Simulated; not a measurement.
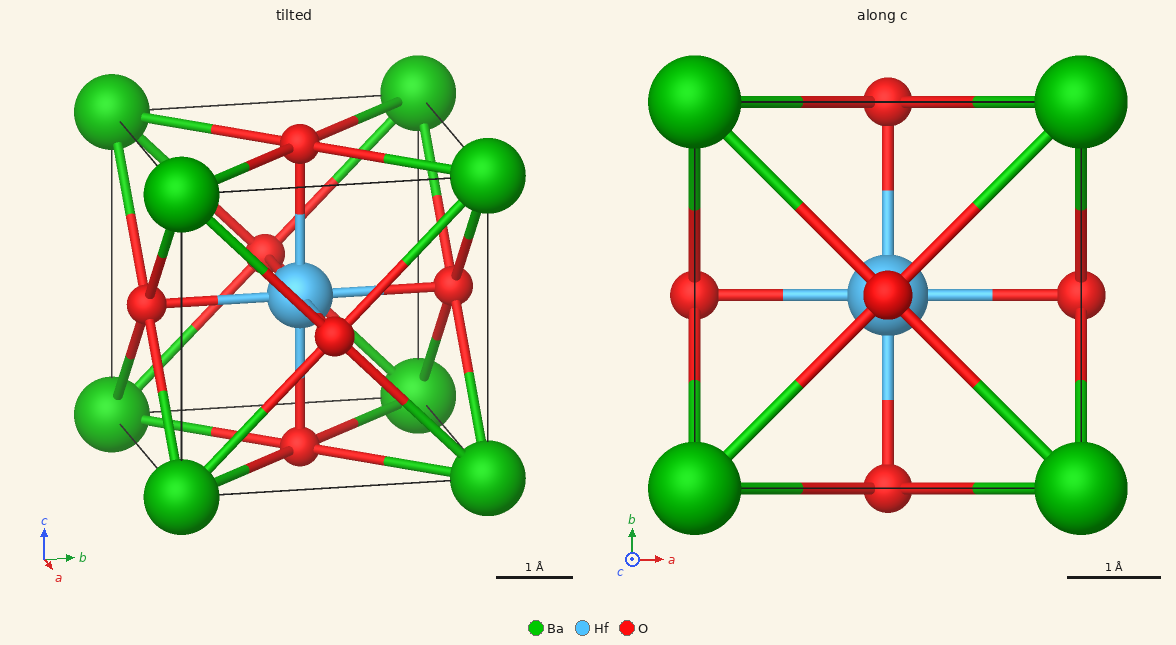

View slightly off an axis and along the c axis, drawn as a ball-and-stick model. The frame is the conventional unit cell; atoms at its boundary are shown with their periodic copies. Cell: a = 4.18 Å, b = 4.18 Å, c = 4.18 Å, α = 90.00°, β = 90.00°, γ = 90.00°.

The cell started as a generated cell, made by putting these elements into a known structure type (the compound may or may not exist in this form). The geometry is the end of a relaxation with DFT, PAW plane waves, r2SCAN.

**Characterise what is shown.**

Formula: BaHfO$_{3}$. The atoms follow space group Pm-3m (No. 221); the Bravais lattice is primitive cubic. It adopts the structure known as cubic perovskite. Atoms per cell: 5 (1 Ba, 1 Hf, 3 O). About every Ba there are twelve O in a cuboctahedral arrangement at about 3.0 Å. Hf is linked to six O in an octahedral arrangement at about 2.1 Å. The coordination shell of O holds four Ba and two Hf in a distorted octahedral arrangement (about 3.0 Å to Ba, 2.1 Å to Hf). The bonds build a three-dimensional framework.

All computed values are from the program, DFT, PAW plane waves, r2SCAN. Settings: 500 eV cutoff, k-mesh 6×6×6, Gaussian smearing of 0.012 eV, no spin polarisation.

**What is the electronic character?**

An insulator at this level, with a gap of 4.19 eV on the k-mesh.

**What are the atomic charges by Bader's partition?**

Ba +1.58 e; Hf +2.68 e; O -1.42 e.

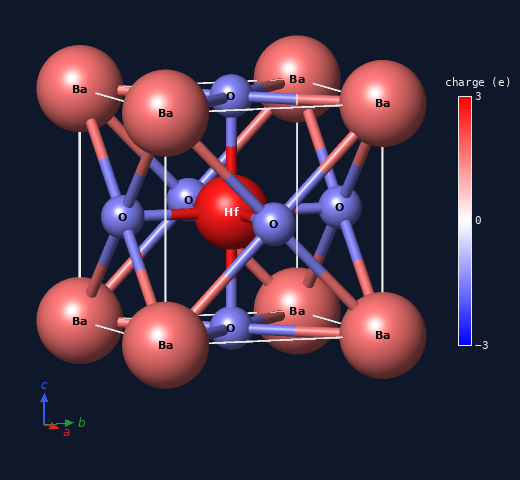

The atoms coloured by those charges. The run's cell of 5 atoms is drawn.

**Is this an equilibrium geometry for the method given?**

Yes. All forces vanish to within 0.01 eV/Å. The pressure is 0.0 GPa, close to zero.

The run behind this (5 atoms in its input) took 40 s of wall time on 2 threads of AMD EPYC 7R13 (Zen 3). The command was `dft run input.yaml --threads 2 --pin off --max-ram 3584MiB --backend cpu --events-out ev --progress --plain --runs-dir out`. The host was shared with other jobs. The program was a development build.
